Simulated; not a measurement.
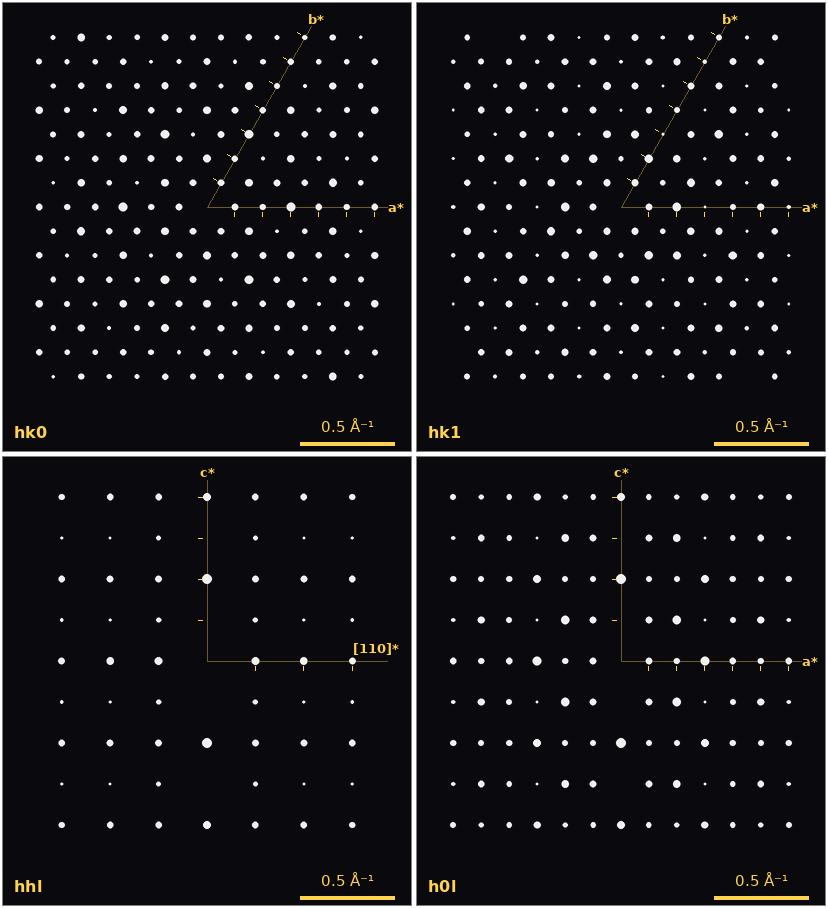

Simulated precession-type sections (X-rays; kinematic intensities, B = 0.5 Å²). The ticks mark integer indices of the conventional cell.

The compound is AcCl3. Structure: coordinates from a relaxation at fixed volume with DFT PBE, spin-orbit coupling, plane waves, PAW.

### Read the reciprocal cell and give the direct cell.

a* = 0.150, b* = 0.150, c* = 0.220 Å⁻¹, γ* = 60°; the cell is hexagonal with a = 7.70 Å, c = 4.55 Å (hexagonal axes).

### List the systematic absences.

Reflections are present only under these conditions. hkl: no condition; hk0: no condition; h0l: no condition; hhl: no condition; 00l: l = 2n. The lattice is primitive (P). A few very weak reflections are below the display threshold.

### Which space groups fit?

The intensities have Laue symmetry 6/m (the hk0 layer shows 6, hk1 shows 6). With these conditions the candidates are P6_3 (No. 173), P6_3/m (No. 176). Diffraction geometry alone does not choose among them; the structure has P6_3/m.

Timing: the PBE fixed-volume relaxation with spin-orbit coupling behind this (8 atoms in its input) took 46 s of wall time on 8 threads (processor not recorded). The program was a development build.
